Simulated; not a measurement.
Y

```
Y
1.0
     6.32953    0.00082    0.00005
     0.00082    6.32953    0.00005
     0.00003    0.00003    3.45000
Y
4
Direct
  0.00000 0.99994 0.00003
  0.50000 0.49994 0.50003
  0.99994 0.50000 0.25003
  0.49994 0.00000 0.75003
```

Space group I4₁/amd (the run itself found C2/c); set up as Y, beta-Sn type; a generated structure, not necessarily the stable one; a base cell at its own volume.

Method: DFT, RPBE, plane waves (420 eV) with PAW, scalar-relativistic.

What will maps of the valence pseudo-density and electron localisation function show?

Y–Y (3.28 Å): ρ at the midpoint is about 0.1 e/Å³; the ELF is about 0.10 at the midpoint; no shared electron pair shows on this line.
Y–Y (3.45 Å): the density is about 0.1 e/Å³ at the midpoint; the ELF is about 0.15 at the midpoint (no localised pair shows between them).

Does the calculation make it a metal, or give it a gap?

It is metallic or semimetallic at this level of theory: no gap opens.

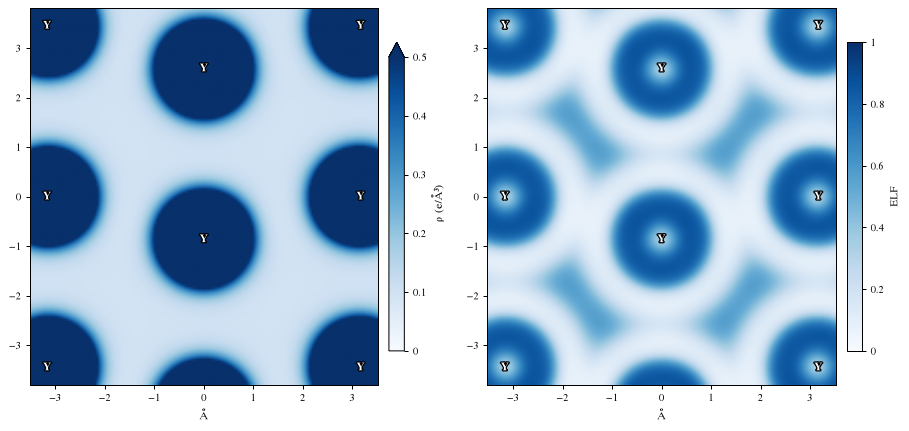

Computed valence pseudo-density and electron localisation function on the (010) plane of the conventional cell, in this order. 

The RPBE equation of state behind this (2 atoms in its input) took 11 s (wall time) on 2 threads of Intel Xeon Platinum 8259CL (Skylake/Cascade Lake). The host was shared with other jobs. The program was a development build.
